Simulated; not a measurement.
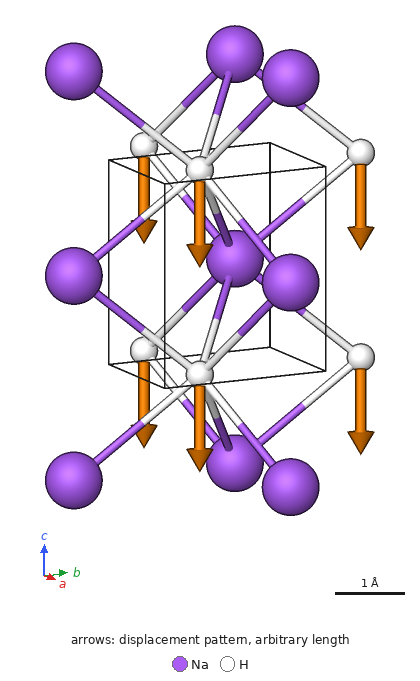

Phonons of solid NaH (a generated structure), space group P-6m2 (No. 187), at the zone centre. The optical levels lie at 453 (×2), 481 cm⁻¹. One mode is drawn. The orange arrows give the relative displacements of the atoms. Style: ball-and-stick. Shown: the cell of the calculation, slightly off an axis.

Method: DFT PBE, scalar-relativistic, plane waves, PAW. Settings: plane-wave cutoff 420 eV; k-point mesh 12 × 12 × 10; occupations fixed; no spin polarisation.

Frequencies are those without the non-analytic (LO–TO) term.

To which level does it belong?

Answer. The level at 481 cm⁻¹. This is the A₂″ mode, the highest optical level, infrared-active by symmetry. The Na atoms hardly move; the H sublattice moves as a whole against them, along c; the kinetic energy is shared as H 96 %, Na 4 %. Its infrared intensity is 24 (D/Å)²/amu.

Time and hardware: the PBE phonon run behind this took 69 s (wall time) on one thread of Arm Neoverse V1, with a peak memory of 0.63 GiB. The host was shared with other jobs. The program was a development build.
